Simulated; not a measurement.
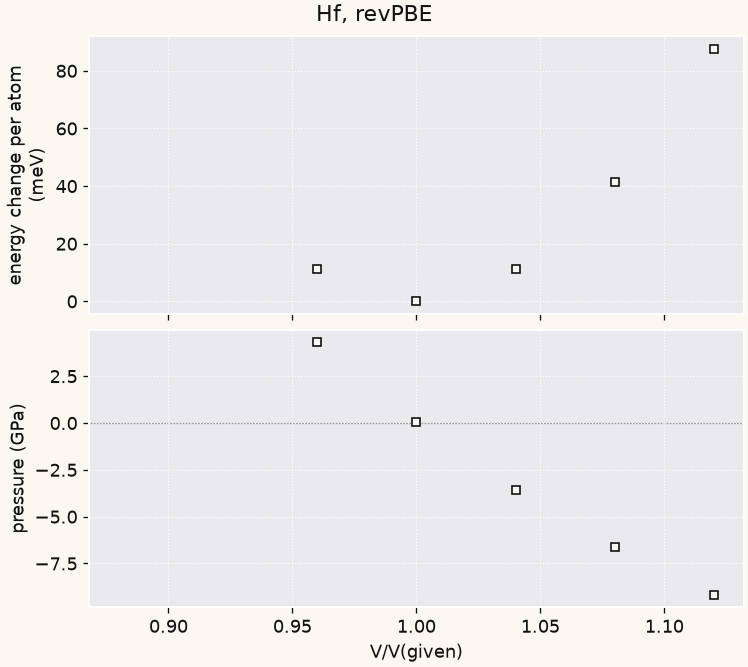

The picture above shows the energy change per atom and pressure against V/V(given) for Hf, space group Fm-3m (No. 225).

Cell as given: a = 3.195 Å, b = 3.195 Å, c = 3.195 Å, α = 60.00°, β = 60.00°, γ = 60.00°; 1 atom.

How it was computed, with an electronic-structure code: plane-wave DFT, scalar-relativistic PAW made under PBE with cores redone for the functional, no dispersion; the given relaxed cell is scaled uniformly, energy at zero smearing counts from the unscaled cell, pressure at the given Fermi-Dirac smearing is positive in compression. Level: revPBE, no spin polarisation.

wave cutoff 420 eV; smearing width 0.1 eV; k mesh 14×14×14.

V(given) is 23.05 Å³/atom.

The points at V/V(given) 0.88 and 0.92 are left out of the plot. What values does the calculation give there?

| V/V(given) | energy change per atom (meV) | pressure (GPa) |
| --- | --- | --- |
| 0.88 | 119 | 15.43 |
| 0.92 | 49 | 9.38 |

Timing: 7 timed runs behind this (revPBE equation of state) took 1.1 to 1.9 s of wall time each (median 1.5 s), on 2 threads (processor not recorded). The program was a development build.
